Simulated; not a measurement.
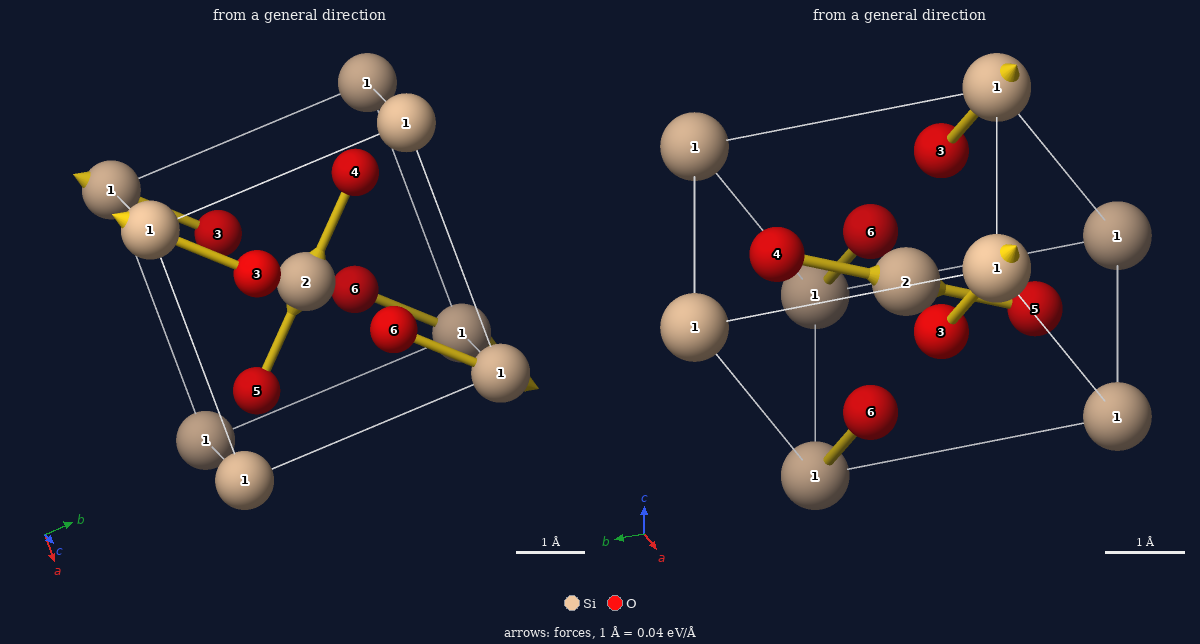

The figure gives a spheres-only picture of the atoms, viewed from two general directions. The outline marks the simulation cell. The arrows are the computed forces on the atoms.

System: SiO₂. The calculation: DFT, PBE, plane waves, PAW, with a 420 eV plane-wave basis, Brillouin-zone sampling on a 6×6×10 mesh, Fermi-Dirac smearing of 0.02 eV, no spin polarisation.

**Are the forces small enough to call this converged?**

No. The atoms still feel forces of up to about 0.084 eV/Å, above a usual threshold of 0.01 to 0.03 eV/Å.

**Identify the atom with the maximum force.**

All O atoms, about 0.084 eV/Å.

Its origin is a structure type filled with these elements by a generator (whether the compound takes this form wasn't checked). The cell was then strained or its atoms displaced on purpose. It was run through an electronic-structure code as a DFT input.

Run time: the PBE single point behind this (6 atoms in its input) took 1.4 s of wall time on 2 threads of AMD EPYC 7R13 (Zen 3), with a peak memory of 0.55 GiB. The host was shared, so the time is rough. The program was a development build.
